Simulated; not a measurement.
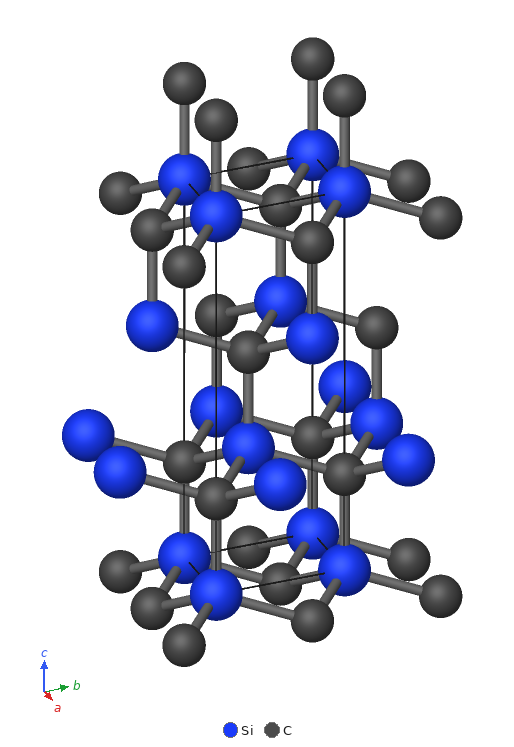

A ball-and-stick rendering, viewed slightly off an axis. The wireframe shows the conventional unit cell. Every bond is drawn to its end, so some atoms lie outside the box.

SiC, space group R3m (No. 160), a = 3.264 Å, b = 3.264 Å, c = 7.472 Å, α = 90.00°, β = 90.00°, γ = 120.00°. The model was built from a structure type filled with these elements by a generator (whether the compound takes this form wasn't checked). The cell was then strained or its atoms displaced on purpose. It was run through an electronic-structure code as a DFT input.

This one geometry was computed with an electronic-structure code (DFT, plane waves, PAW) at three levels of theory: HSE06, PBE and r2SCAN. It was relaxed with r2SCAN and then strained.

Which level gives the highest pressure at this volume, and what does that say about its equilibrium volume?

Answer. Highest: PBE (-15.3 GPa), which points to the largest equilibrium volume. Lowest, with the smallest volume: HSE06 (-20.2 GPa). Levels within 0.5 GPa of each other can't be told apart.

How does the band gap change with the level of theory?

Answer. PBE: a gap of 1.09 eV, indirect; r2SCAN: a gap of 1.40 eV, indirect; HSE06: a gap of 1.94 eV, indirect.

Collect the results in a table.

Answer.
| level | cutoff (eV) | k-mesh of the run's cell | gap (eV) | pressure (GPa) |
| --- | --- | --- | --- | --- |
| HSE06 | 420 | 8×8×8 | 1.94 | -20.2 |
| PBE | 420 | 10×10×10 | 1.09 | -15.3 |
| r2SCAN | 500 | 10×10×10 | 1.40 | -18.8 |

Gaps are taken on the k-mesh, the band path or extra points of each run.

Wall time of the runs with 2 atoms in the input: PBE single point, 0.61 s; r2SCAN single point, 1.2 s; HSE06 single point, 17 s. They ran on 4 threads of Intel Xeon 6975P-C (Granite Rapids). Launch command: `dft run input.yaml --threads 4 --pin off --max-ram 3686MiB --backend cpu --events-out ev --progress --plain --runs-dir out`. This isn't a like-for-like benchmark. The hosts were shared with other jobs. The program was a development build.
